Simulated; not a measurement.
System: TeSe₃.

Method: a formula put on the sites of a structure type, uncorrected energy per atom over the elements' standard states (H N O F Cl as gases), plane-wave PAW DFT, cell and atoms relaxed at 0 K and 0 GPa, spin start parallel or as listed, metals to 4 meV/atom. Level: PBE, no spin polarisation.

wave cutoff 420 eV.

The names give the starting types; a cell can relax into another structure.

Predict the formation energy of each starting structure type. The cases: TiAl3 (D0_22); BiF3 (D0_3); Cu3Au (L1_2).

The lowest is TiAl3 (D0_22), at 0.231 eV/atom; the next, BiF3 (D0_3), is 0.238 eV/atom higher.

```csv
starting structure type,formation energy (eV/atom),volume per atom (Å³),final space group number
TiAl3 (D0_22),0.231,32.26,139
BiF3 (D0_3),0.469,22.22,225
Cu3Au (L1_2),0.614,22.25,221
```

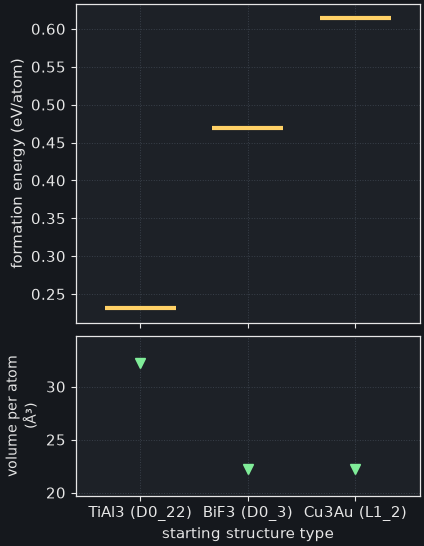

Note: weakly bound, no dispersion correction.

Run times: 3 timed runs behind this (PBE cell relaxation; inputs of 4 atoms) took 47 s to 11 min of wall time each, on one thread of Intel Xeon Platinum 8259CL (Skylake/Cascade Lake). The hosts were shared with other jobs. The program was a development build.
